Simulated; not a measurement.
# ThP: single-point calculation

The run: single-point calculation of ThP (Fm-3m, 2 atoms in the cell). Method and program: DFT r2SCAN, scalar-relativistic, plane waves, PAW, no spin polarisation.

It belongs to a series of runs on one base structure; here: volume × 0.96. Figures and captions count atoms from 1; the log counts them from 0 in places.

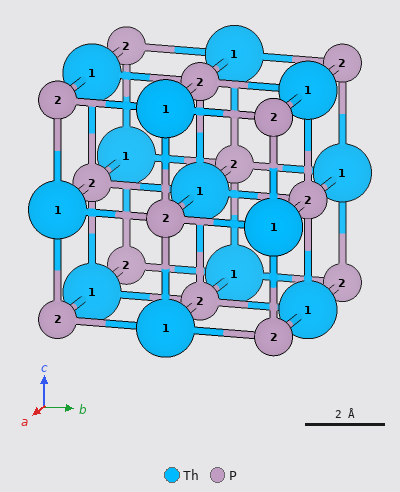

The input geometry (ball-and-stick view of the cell 4 times as large as that of the calculation, set on its symmetry axes, seen slightly off an axis; atoms are numbered from 1 in the order of the input). Near neighbours in the crystal (not all of them lie inside the picture): Th has 6 P at 2.90 Å; P has 6 Th at 2.90 Å.

### Summary

```tsv
quantity	value
outcome	converged
space group (tolerance 0.01 Å)	Fm-3m (225)
electrons treated	17
free energy	−14007.1649 eV
Fermi energy	13.638 eV
gap on the k-point mesh	none (metallic)
pressure	5.16 GPa
largest force (length of the vector)	under 0.001 eV/Å
hardware	4 threads of Arm Neoverse N1, 54 GiB of memory available, shared host
wall time	2.3 s (CPU time 7.1 s)
peak memory	0.51 GiB
```

### Notes

Spin–orbit coupling is left out, which matters for Th. The cell is under a pressure of 5.2 GPa at this level, so it is not at its volume of zero pressure.

### Input
```yaml
crystal:
  lattice:
    - [0.0, 2.8951005371, 2.8951005371]
    - [2.8951005371, 0.0, 2.8951005371]
    - [2.8951005371, 2.8951005371, 0.0]
  atoms:
    - { symbol: Th, position: [0.5, 0.5, 0.5] }
    - { symbol: P, position: [0.0, 0.0, 0.0] }
basis:
  ecutwfc: 500
  ecutrho_ratio: 4
kpoints:
  mp_grid: { grid: [8, 8, 8] }
hamiltonian:
  xc: r2scan
scf:
  occupations: { method: gaussian, width: 0.05 }
output:
  forces: true
  stress: true
  eigenvalues: true
```

Run as:
```bash
dft run input.yaml --threads 4 --pin off --max-ram 6144MiB --backend cpu --events-out ev --progress --plain --runs-dir out
```

### Output
```
Engine: dft, aarch64-unknown-linux-gnu
Pseudopotentials: kind: paw
Pseudopotential: Th, paw, valence charge 12, recommended cutoff 500 eV (meta_gga), Th.paw
Pseudopotential: P, paw, valence charge 5, recommended cutoff 500 eV (meta_gga), P.paw
Functional definition: r2SCAN
  parameter k0 = 0.174
  parameter k1 = 0.065
  parameter a1 = 4.9479
  exchange = r2scan_x(k0 = k0, k1 = k1, a1 = a1)
  correlation = r2scan_c
Crystal: 2 atoms, lattice volume = 48.531 Å³
Basis set: ecut = 500 eV, 1243 PW (Γ), exchange–correlation on 120×120×120 points (64 copies of the dense FFT grid, shifted against one another)
Bands: 13, of which v1, the nominal top of the filled ones, is band 9 counted from 1 (8 counted from 0)
Symmetry: 48 space group operations
Space group: Fm-3m (ITA 225), of the structure as read, at distance tolerance 3.6e-5 Å
k-points: 29 of 512
Non-local potential: Th, projectors of the file, l = 0: 3, l = 1: 2, l = 2: 2, l = 3: 3
Non-local potential: P, projectors of the file, l = 0: 2, l = 1: 2, l = 2: 2
PAW form: soft (Blöchl's): semilocal exchange-correlation on the pseudo side does not see the compensation charge
PAW frozen core: Th, regenerated for the run's functional (the file was generated under x = pbe(κ = 0.804, μ = 0.2195149727645171), c = pbe(β = 0.06672455060314922))
PAW frozen core: P, regenerated for the run's functional (the file was generated under x = pbe(κ = 0.804, μ = 0.2195149727645171), c = pbe(β = 0.06672455060314922))
PAW one-centre angular grid: Th, 974 points (default); XC on 160 Gauss nodes
PAW one-centre angular grid: P, 302 points (default); XC on 160 Gauss nodes
Initial density: superposition of atomic densities (neutral atoms: chi_scale 0, normalization atom), corrected by the library's trained network
Initial wavefunctions: pseudopotential atomic-orbital guess
Functional: x = r2scan, c = r2scan; τ floored in thin density (d = 2e-4 eV/Å³)
SCF iter   1: F=—  HF=-14007.110102 eV  |F-HF|=—  |Δ(HF+E_count)|=         —  Δρ=7.21e-3  dr2=4.55e-2  dr2_τ=1.53e-2  ethr=1.77e-3  ⟨swp⟩=6.0  Hψ=2114  notcnv=0
preconditioner: auto → none  [insulator: Δε(μ)=0.092 eV  Ē_g=12.100 eV  σ=0.050 eV  W_gap=0.76  n_scr=14 (ndim 8)  ℏωp=20.6 eV  f_vac=0.000  D(μ)=1.12/eV (n_scr^D=8)  ε∞_Penn≈3.9]
SCF iter   2: F=—  HF=-14007.164198 eV  |F-HF|=—  |Δ(HF+E_count)|=   5.41e-2  Δρ=2.92e-3  dr2=4.10e-3  dr2_τ=9.00e-4  ethr=2.68e-4  ⟨swp⟩=3.0  Hψ=1060  notcnv=0  defer=10
SCF iter   3: F=—  HF=-14007.164251 eV  |F-HF|=—  |Δ(HF+E_count)|=   5.34e-5  Δρ=1.55e-3  dr2=8.43e-4  dr2_τ=5.60e-5  ethr=2.41e-5  ⟨swp⟩=2.0  Hψ=620  notcnv=0  defer=10
SCF iter   4: F=—  HF=-14007.164926 eV  |F-HF|=—  |Δ(HF+E_count)|=   6.74e-4  Δρ=5.00e-4  dr2=2.01e-4  dr2_τ=6.72e-6  ethr=4.96e-6  ⟨swp⟩=2.0  Hψ=497  notcnv=0  defer=10
SCF iter   5: F=—  HF=-14007.164868 eV  |F-HF|=—  |Δ(HF+E_count)|=   5.77e-5  Δρ=1.54e-4  dr2=1.99e-5  dr2_τ=3.32e-7  ethr=1.18e-6  ⟨swp⟩=2.0  Hψ=481  notcnv=0  defer=10
SCF iter   6: F=—  HF=-14007.164860 eV  |F-HF|=—  |Δ(HF+E_count)|=   7.68e-6  Δρ=2.45e-5  dr2=3.49e-7  dr2_τ=1.20e-8  ethr=1.17e-7  ⟨swp⟩=2.0  Hψ=509  notcnv=0  defer=10
SCF iter   7: F=-14007.164860 eV  HF=-14007.164860 eV  |F-HF|=1.28e-9  |Δ(HF+E_count)|=   1.91e-8  Δρ=2.25e-6  dr2=1.77e-9  dr2_τ=2.29e-10  ethr=5.88e-10  ⟨swp⟩=8.6  Hψ=2101  notcnv=0
SCF 1 converged in 7 iterations: F = -14007.164860 eV  dr2 = 1.77e-9
  greatest PAW one-centre occupation: 0.972 electrons in one spin orbital (limit 2), on the Th atom at site 0 (counted from 0), in its partial waves of l = 0
SCF converged after 7 iterations
Free energy (F): -14007.164860 eV
Harris-Foulkes:  -14007.164860 eV  (|F-HF|=1.28e-9)
Internal energy: -14007.163305 eV  (E = F + TS)
E sigma→0 (E₀):  -14007.164082 eV
Entropy (-TS):   -0.001556 eV (-0.778 meV/atom)
Fermi energy:    13.638490 eV
--- Per-component energies (eV) ---
  E_band       = -1.085207
  E_kinetic    = 298.332720
  E_local      = -381.838043  (includes V_loc(G=0)·N_el)
  E_nonlocal   = 190.122615
  E_hartree    = 96.393503
  E_xc         = -433.224290
  E_vxc        = -262.761278  (∫ρ·V_xc dr)
  E_paw        = -12650.926900  (= ΣΔE_a)
  E_vpaw       = -50.302863  (= ΣTr[D̂ρ^β])
  E_aug_tail   = 0.000000  (compensation charges beyond the density's cutoff)
  E_vtau       = 12.574087  (kinetic-family band-sum trace: ∫τ·v_τ [+ j·A + Jᵃ·Aᵃ] dr)
  E_ewald      = -1126.079867
  E_core_change = 0.056957  (= ΣΔE_core)
  E_smearing   = -0.001556  (= −TS)
  E_closure    = -0.000000  (closes the sum)
  Σ components = -14007.164860   (vs F -14007.164860, Δ=0.00e0)
--- Forces (eV/Å), atoms counted from 1 ---
  atom   1  Th     0.00000000     0.00000000     0.00000000
  atom   2  P     -0.00000000     0.00000000    -0.00000000
  max |Σ_I F_I| component: 7.36e-30 eV/Å
--- Stress (GPa, compression-positive) ---
        5.163331       0.000000       0.000000
        0.000000       5.163331      -0.000000
        0.000000       0.000000       5.163331
  P = ⅓ Tr σ = 5.1633 GPa (51.633 kbar)
--- Band table (eV; the first three rows and the last of 29) ---
  k-point 0: bands = ["-27.0413", "-4.3492", "-4.3492", "-4.3492", "1.8561", "11.7016", "11.7016", "11.7016", "13.8425", "13.8425", "13.8425", "14.9509", "14.9509"]
  k-point 1: bands = ["-27.0336", "-4.5609", "-4.3616", "-4.3616", "2.2123", "11.0051", "11.2594", "11.2594", "13.7252", "14.0768", "14.0768", "15.3806", "15.3806"]
  k-point 2: bands = ["-27.0150", "-5.0081", "-4.3913", "-4.3913", "3.0531", "9.7115", "10.5185", "10.5185", "13.8412", "14.6435", "14.6435", "15.9534", "15.9534"]
  k-point 28: bands = ["-26.9718", "-4.9640", "-4.9640", "-4.8021", "3.0948", "9.7032", "11.1922", "11.1922", "14.2973", "14.2973", "16.0896", "16.0896", "16.1705"]
```

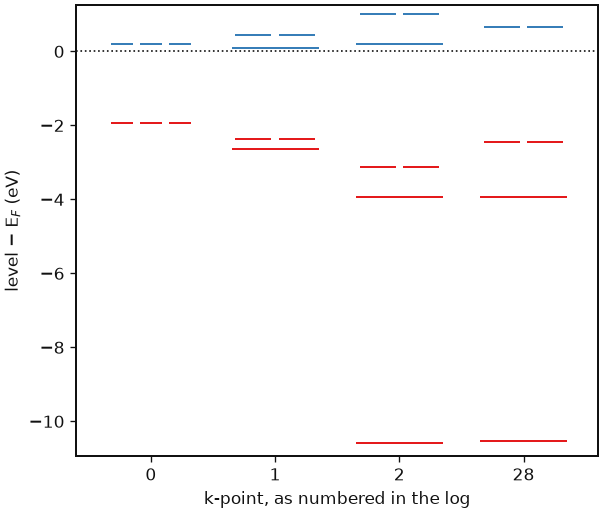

Kohn–Sham levels near the Fermi level (dotted) at the few k-points that the log prints; levels within 0.02 eV of each other stand side by side. The system is metallic on the full mesh.
